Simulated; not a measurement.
Input

```
crystal:
  lattice:
    - [0.0, 3.8932108931, 3.8932108931]
    - [3.8932108931, 0.0, 3.8932108931]
    - [3.8932108931, 3.8932108931, 0.0]
  atoms:
    - { symbol: Cs, position: [0.0, 0.0, 0.0] }
    - { symbol: I, position: [0.5, 0.5, 0.5] }
kpoints:
  mp_grid: { grid: [4, 4, 4] }
hamiltonian:
  xc: pbe
scf:
  occupations: { method: fixed }
  n_extra_bands: 4
output:
  forces: true
  stress: true
  eigenvalues: true
  write_density: true
  write_potential: true
  elf: true
  volumetric_format: npy
```

Command:

```sh
dft run input.yaml --threads 4 --pin off --max-ram 3686MiB --backend cpu --events-out ev --progress --plain --runs-dir out
```

Below, planes, directions and counts refer to the conventional cell (a = 7.79 Å, b = 7.79 Å, c = 7.79 Å, α = 90.00°, β = 90.00°, γ = 90.00°).

Space group Fm-3m; started from the rocksalt prototype, which need not be the ambient phase.

Level of theory: DFT, PBE, plane waves, PAW.

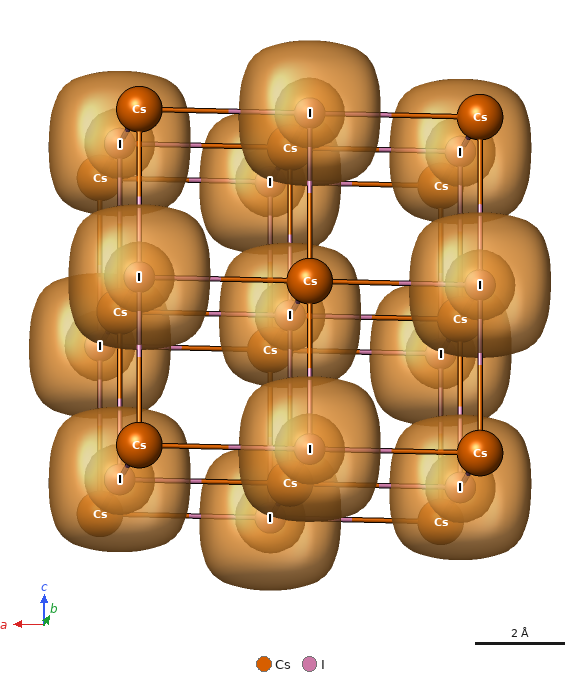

CsI. Isosurface of the electron localisation function at 0.6 (orange), seen at an oblique angle. Core shells and regions of very low density are left out. Sticks mark near contacts.

What do the ELF domains correspond to?

At this value the surface marks out four regions wrapped around I (the valence shell of each), counted in one cell of 8 atoms. Any copies at cell faces, edges or corners count once.

Values along the shortest contacts:
Cs–I (3.89 Å): the ELF peaks at about 0.80 in the valence shell of I, 1.3 Å from its nucleus, and drops to about 0.05 between the two atoms: a largely ionic contact.

Timing: the PBE single point behind this (2 atoms in its input) took 5.9 s (wall time) on 4 threads (processor not recorded). The program was a development build.
